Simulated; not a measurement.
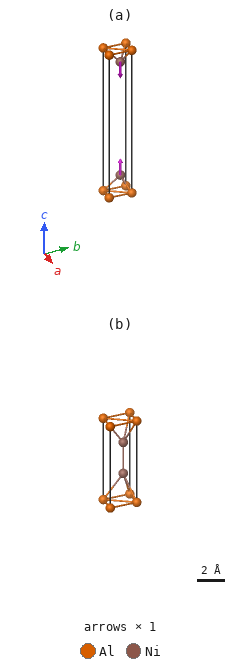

The structure of crystalline AlNi2 (a generated structure, set up in P-6m2) (coarse preliminary run) before (top) and after (bottom) a relaxation, at one scale. The purple arrows give the displacements (the part carried along by the change of the cell is left out), at their true length.

Style: ball-and-stick. Shown: the cell of the calculation, slightly off an axis.

Theory: DFT PBE, scalar-relativistic, plane waves, PAW. Settings: plane-wave cutoff 420 eV; k-point mesh 12 × 12 × 2; occupations gaussian; smearing width 0.1 eV; collinear spin; cell and atoms relaxed; force threshold 0.04 eV/Å; at most 70 steps.

### Summarise the run.

After 19 accepted moves (22 points after the start) the energy has fallen by 6915 meV per atom. Largest force component: 27 eV/Å at the start, 0.0038 eV/Å at the end. The pressure goes from 193.87 to 0.00 GPa. The line search rejected the trial step at point 16 of the run, counted from 0. The SCF was repeated twice at an unchanged geometry on a basis and grid sized afresh for the cell, which shifted the energy by 18.6 meV per atom at most. The largest moves relative to the cell, 1.29 Å, are those of Ni atoms. Al stays in place. Cell: a = b 2.242 → 2.626 Å (+17.2 %), c 10.943 → 6.239 Å (−43.0 %). Volume −21.7 %. Among the contacts that change: Ni–Ni 8.685 → 2.379 Å, Ni–Ni 2.258 → 3.860 Å, Al–Ni 1.717 → 2.454 Å, Ni–Ni 2.242 → 2.626 Å. New near contacts form, among them: Ni–Ni (8.69 → 2.38 Å). The space group stays P-6m2 (No. 187). The program noted that the starting moments weren't kept. The run may lie on a higher electronic state than the lowest, so the end point isn't shown to be the ground-state structure.

Timing: the PBE cell relaxation behind this (3 atoms in its input) took 4.7 min (wall time) on one thread of Intel Xeon 6975P-C (Granite Rapids), with a peak memory of 0.46 GiB. Command: `dft run input.yaml --threads 1 --pin off --max-ram 2560MiB --backend cpu --events-out ev --progress --plain --runs-dir out`. The host was shared with other jobs. The program was a development build.
